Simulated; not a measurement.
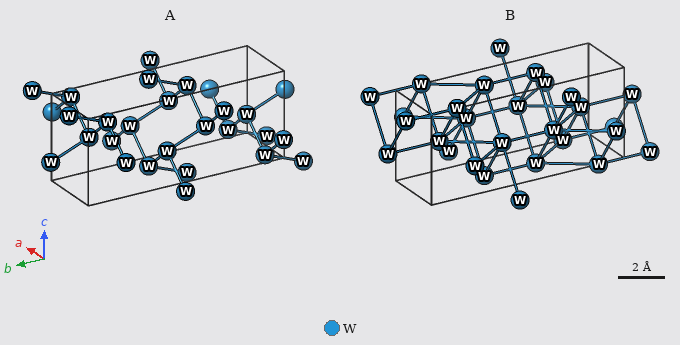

Two geometries of crystalline W (built on the black phosphorus_64 type) (coarse preliminary run), drawn at one scale. One is the start of a relaxation, the other its converged end. A ball-and-stick model of the conventional cell (2 times the calculation's cell), seen from a free direction. Lengths and directions refer to the drawn axes.

All numbers below come from an electronic-structure code, DFT PBEsol, scalar-relativistic, plane waves, PAW. Settings: plane-wave cutoff 420 eV; k-point mesh 6 × 6 × 4; occupations gaussian; smearing width 0.1 eV; no spin polarisation; cell and atoms relaxed; force threshold 0.04 eV/Å; at most 70 steps.

Question: Which one is relaxed?

Answer: Structure B is the relaxed one. Case: black phosphorus type (Cmce, No. 64). The energy falls by 4362 meV per atom in 6 accepted moves (7 points after the start). The largest force component goes from 13 to 0.0026 eV/Å. The pressure goes from 114.72 to 0.05 GPa. The SCF was repeated once at an unchanged geometry on a basis and grid sized afresh for the cell, which shifted the energy by less than 0.05 meV per atom at most. The largest moves relative to the cell, 0.53 Å, are those of W atoms. The volume changes by −0.9 %, with a 3.167 → 3.062 Å (−3.3 %), b 10.045 → 9.889 Å (−1.6 %), c 4.190 → 4.363 Å (+4.1 %). Some distances before and after: W–W 3.522 → 2.770 Å, W–W 3.260 → 2.665 Å, W–W 2.075 → 2.665 Å, W–W 2.108 → 2.636 Å. New near contacts form: W–W (3.26 → 2.67 Å), W–W (3.52 → 2.77 Å). Among the angles between lasting bonds that change: W–W–W 99.5° → 70.1°, W–W–W 103.4° → 90.0°. The space group (tolerance 0.01 Å) goes from Cmce (No. 64) to Fmmm (No. 69). The run took of the order of 40 core-seconds on a shared host.

Limits of the set-up: the k-point mesh may be coarse for a cell with partly filled bands.
